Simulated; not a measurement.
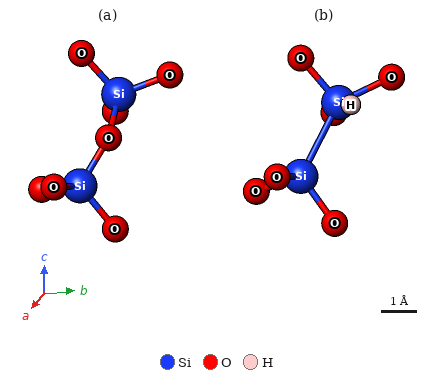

Left: perfect SiO2. Right: the same region with one point defect, after relaxing the atoms in a supercell of 72 sites. Style: ball-and-stick. Shown: the atoms within 3.3 Å of one point, from a free direction.

The calculation used DFT, PBEsol, PAW, plane waves. Set-up: plane-wave cutoff 420 eV; k-point mesh 1 × 1 × 1; mesh shifted by (0.25, 0.25, 0.25); no spin polarisation. Fermi-Dirac smearing of 0.01 eV. A uniform background neutralises the charged cell. The axes drawn are those of the host's conventional cell.

Question: Which defect is it?

Answer: An oxygen atom is replaced by hydrogen.

The charge state of the cell is −1.

Question: How does the lattice respond?

Answer: In the host the O atom has 2 Si at 1.62 Å; the H atom ends with 1 Si at 1.54 Å. Of the host's atoms, a silicon atom moves furthest from its site, by 0.41 Å. The H atom itself moves about 1.47 Å from where it was put, the exact value depending on how a shift of the host is counted.

Limits of the set-up: the cell is charged, on a uniform background, and energies carry no finite-size correction.

A run of the PBEsol relaxation behind this (72 atoms in its input) took 15 s (wall time) on one NVIDIA GB200 GPU, with 8 threads of Arm Neoverse V2. The machine was shared with other jobs. The program was a development build.
